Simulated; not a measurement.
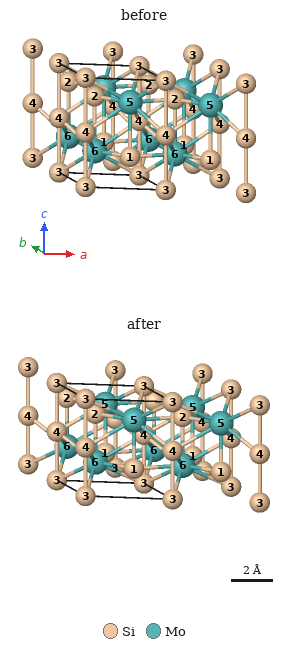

The structure of solid Si$_{2}$Mo (built on the Cs2Pt-194 type type) before (top) and after (bottom) a relaxation, at one scale.

A ball-and-stick model of the cell of the calculation, repeated 2 × 2 × 1 with one cell outlined, seen slightly off an axis.

These are results of an electronic-structure code, DFT, PBEsol, plane waves, PAW, not measurements. Settings: plane-wave cutoff 420 eV; k-point mesh 6 × 6 × 4; occupations fermi dirac; smearing width 0.03 eV; no spin polarisation; cell and atoms relaxed; force threshold 0.01 eV/Å; at most 120 steps.

> What changed between the two?

No atom moves by more than 0.005 Å relative to the cell. Cell: a = b 4.078 → 4.428 Å (+8.6 %), c 5.546 → 4.932 Å (−11.1 %). Volume +4.8 %. Near-neighbour distances that change, for instance: Si1–Mo5 2.773 → 2.466 Å, Si3–Si4 2.773 → 2.466 Å, Si1–Mo6 2.354 → 2.556 Å, Si3–Mo5 2.732 → 2.838 Å. The space group stays P6_3/mmc (No. 194). The energy falls by 188 meV per atom in 5 accepted moves (8 points after the start). All forces vanish by symmetry, so only the cell relaxes. Pressure: 14.23 GPa at the start and 0.00 GPa at the end. The line search rejected the trial step at point 3 of the run, counted from 0. At 2 points the geometry stayed and the basis and grid were re-selected for the new cell (energy shift of 1.0 meV per atom at most each time). The run took 12 s on 2 threads of Arm Neoverse V2 (shared host), peak memory 0.38 GiB.
